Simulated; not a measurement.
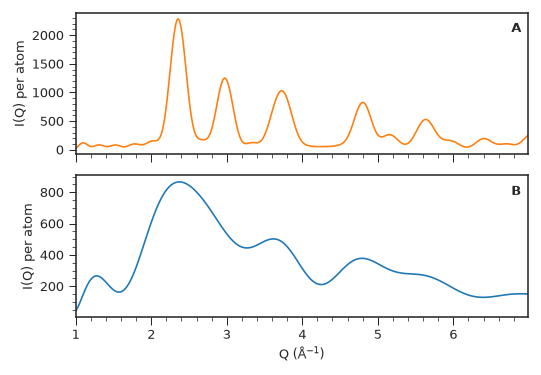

X-ray scattering of spheres cut from the crystal structure of Ga (R-3m, a = 4.216 Å, b = 4.216 Å, c = 3.878 Å, α = 90.00°, β = 90.00°, γ = 120.00°), calculated atom by atom with the Debye equation (B = 0.5 Å², no relaxation of the surface). Basis of the simulation: the geometry relaxed with DFT PBE, scalar-relativistic, plane waves, PAW; the starting structure was generated, so it need not be a known form of this composition.

Q: The spheres are 10 and 28 Å across. Which curve is which?

A: curve A: 28 Å (601 atoms); curve B: 10 Å (21 atoms). Peak widths go roughly as 2π/D, so the largest sphere has the sharpest peaks.

Q: Index the main peaks of the largest sphere.

A: Q ≈ 2.36 Å⁻¹: 101; Q ≈ 2.97 Å⁻¹: 110; Q ≈ 3.73 Å⁻¹: 012 + 021; Q ≈ 4.80 Å⁻¹: 202 + 211; Q ≈ 5.63 Å⁻¹: 122 + 113; Q ≈ 6.41 Å⁻¹: 131.

Cost: the PBE cell relaxation behind this took 86 s on one thread (processor not recorded). The program was a development build.
